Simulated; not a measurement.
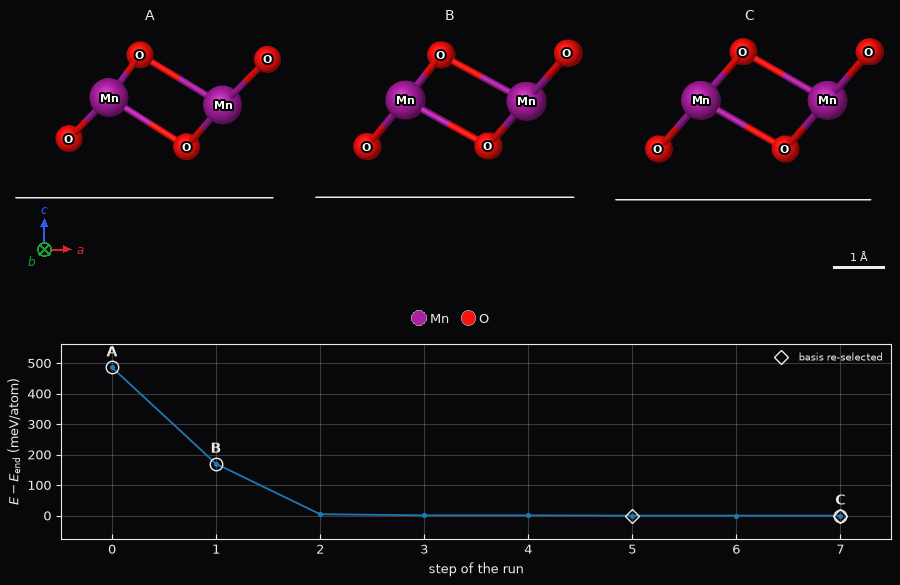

Frames of a relaxation of a free-standing layer of MnO$_{2}$ (a generated structure, set up in P1) (coarse preliminary run), marked on the history of the run. Style: ball-and-stick. Shown: the 1 × 3 repeat of the cell, outlined in the plane, without the vacuum, along the b axis.

These are results of DFT PBE, scalar-relativistic, plane waves, PAW, not measurements.

Input file:
```yaml
crystal:
  lattice:
    - [5.7870830366, 0.0838198841, 0.0]
    - [-1.4104756847, 2.4261917614, 0.0]
    - [0.0, 0.0, 28.15681848]
  atoms:
    - { symbol: Mn, position: [0.3616888947, 0.4033481743, 0.3033952043], spin: 2.77 }
    - { symbol: Mn, position: [0.8045207254, 0.3150941448, 0.2982480165], spin: 2.77 }
    - { symbol: O, position: [-0.0205373048, 0.0022120076, 0.3300217582] }
    - { symbol: O, position: [0.483155419, -0.03256488, 0.3331160674] }
    - { symbol: O, position: [0.2065269035, 0.6646102368, 0.2747285619] }
    - { symbol: O, position: [0.6646453623, 0.6473003165, 0.2690562734] }
  periodic: [true, true, false]
basis:
  ecutwfc: 420
kpoints:
  mp_grid: { grid: [6, 6, 1] }
hamiltonian:
  xc: pbe
scf:
  occupations: { method: gaussian, width: 0.1 }
  lower_state_search: "off"
output:
  forces: true
  stress: true
  eigenvalues: true
  populations: true
magnetization:
  spin_polarized: true
relax:
  adjacent_minimum: "off"
  f_tol: 0.025
  max_steps: 60
  cell: { stress_2d_tol: 0.08 }
```

Launched with:
```bash
dft run input.yaml --threads 1 --pin off --max-ram 2560MiB --backend cpu --events-out ev --progress --plain --runs-dir out
```

Describe the path.

O5 moves most relative to the cell and the layer's centre: 0.31 Å at 49° to the normal (−c side). Largest moves by element: O 0.31 Å, Mn 0.19 Å. In the plane the drawn cell goes a 5.788 → 5.753 Å (−0.6 %), b 8.419 → 8.630 Å (+2.5 %). Among the contacts that change: Mn1–O4 1.616 → 1.916 Å, Mn1–O5 1.625 → 1.916 Å, Mn1–Mn2 2.590 → 2.877 Å, Mn2–O5 2.140 → 1.916 Å. Among the angles between lasting bonds that change: O4–Mn1–O5 67.9° → 82.7°, O4–Mn2–O5 165.5° → 180.0°, Mn1–O5–Mn2 110.9° → 97.3°. Over 5 accepted moves (7 points after the start) the energy falls by 486 meV per atom. Largest force component: 8.7 eV/Å at the start, 0.00018 eV/Å at the end. The SCF was repeated twice at an unchanged geometry on a basis and grid sized afresh for the cell, which shifted the energy by 0.9 meV per atom at most. Energy changes below include the shifts from bases selected anew. From step 0 to 1: O5 moves most (0.17 Å), energy −316 meV per atom. From step 1 to 7: O5 moves most (0.18 Å), energy −170 meV per atom.

| step | E − E(0), meV/atom | largest force component, eV/Å | note |
| --- | --- | --- | --- |
| 0 | 0.00 | 8.6911 |  |
| 1 | -315.94 | 4.8729 |  |
| 2 | -481.23 | 0.2190 |  |
| 3 | -484.93 | 0.0292 |  |
| 4 | -484.96 | 0.0019 |  |
| 5 | -485.87 | 0.0015 | same geometry, new basis |
| 6 | -485.84 | 0.0001 |  |
| 7 | -485.89 | 0.0002 | same geometry, new basis |

The PBE cell relaxation behind this (6 atoms in its input) took 3.3 min (wall time) on one thread of AMD EPYC 9R45 (Zen 5), with a peak memory of 0.88 GiB. The host was shared, so the time is rough. The program was a development build.
